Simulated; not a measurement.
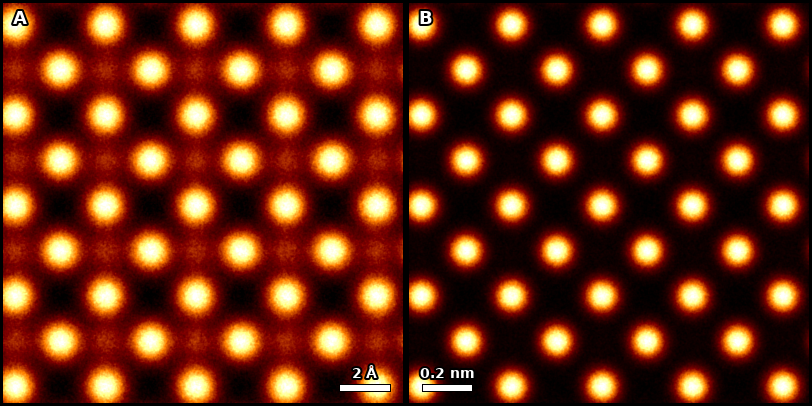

Two simulated images of the same area of ThN (P4_2/mmc, No. 131) along [001], with a probe of 1.01 Å. One is incoherent Z contrast (Z^1.8 per atom), the other the projected potential of neutral atoms blurred by the probe (iDPC-like, thin sample). Brightness is counted from the darkest point of the image. Shot noise was added. Structure: the geometry relaxed at fixed volume with the program, DFT LDA, scalar-relativistic, plane waves, PAW; the starting structure was generated, so it need not be a known form of this composition.

Which panel is which, and how can one tell?

Answer. B is the Z-contrast image and A the potential image. The columns of 2 N per repeat reach about 2 % of the brightest peak (1 Th) in B but about 33 % in A, mainly since the potential grows much more slowly with atomic number. The N columns show clearly in A alone.

Time and hardware: the LDA fixed-volume relaxation behind this (4 atoms in its input) took 13 s on 4 threads of Arm Neoverse N1, with a peak memory of 0.43 GiB. The host was shared with other jobs. The program was a development build.
